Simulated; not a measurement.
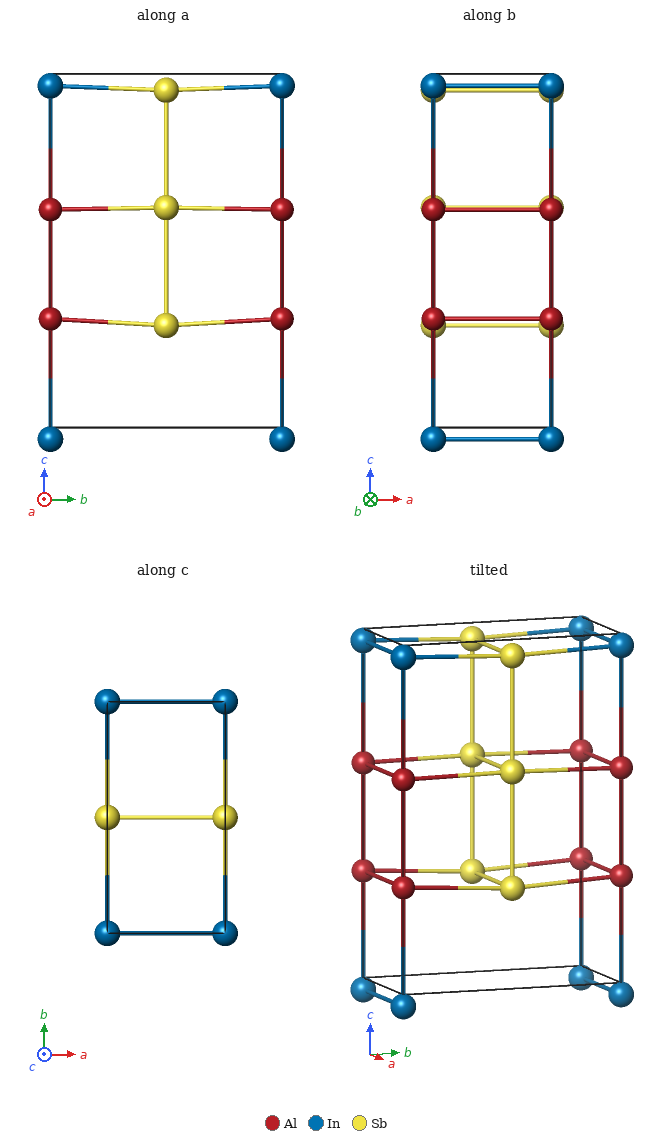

The crystal in a ball-and-stick representation, seen along the a axis, along the b axis, along the c axis and slightly off an axis. The conventional unit cell is outlined; an atom on or near a face, edge or corner is repeated at each equivalent position.

Lattice parameters: a = 3.0149 Å, b = 5.9308 Å, c = 9.0446 Å, α = 90.000°, β = 90.000°, γ = 90.000°.

Set out the cell and atoms as a CIF with its space group and independent sites, with free fractional coordinates to two decimals.

Answer.
```cif
data_structure
_symmetry_space_group_name_H-M 'P m m 2'
_symmetry_Int_Tables_number 25
_cell_length_a 3.0149
_cell_length_b 5.9308
_cell_length_c 9.0446
_cell_angle_alpha 90.000
_cell_angle_beta 90.000
_cell_angle_gamma 90.000
_cell_volume 161.72
loop_
_atom_site_label
_atom_site_type_symbol
_atom_site_symmetry_multiplicity
_atom_site_Wyckoff_symbol
_atom_site_fract_x
_atom_site_fract_y
_atom_site_fract_z
_atom_site_occupancy
Al1 Al 1 a 0.00 0.00 0.31 1
Al2 Al 1 a 0.00 0.00 0.62 1
In1 In 1 a 0.00 0.00 0.97 1
Sb1 Sb 1 b 0.00 0.50 0.29 1
Sb2 Sb 1 b 0.00 0.50 0.62 1
Sb3 Sb 1 b 0.00 0.50 0.95 1
```

Starting structure: a structure type filled with these elements by a generator (whether the compound takes this form wasn't checked). Relaxation method: DFT PBE, scalar-relativistic, plane waves, PAW.

Run time: the PBE cell relaxation behind this (6 atoms in its input) took 9.6 min of wall time on one thread of Intel Xeon at 2.5 GHz (Skylake/Cascade Lake), with a peak memory of 0.68 GiB. Launch command: `dft run input.yaml --threads 1 --pin off --max-ram 2560MiB --backend cpu --events-out ev --progress --plain --runs-dir out`. The host was shared with other jobs. The program was a development build.
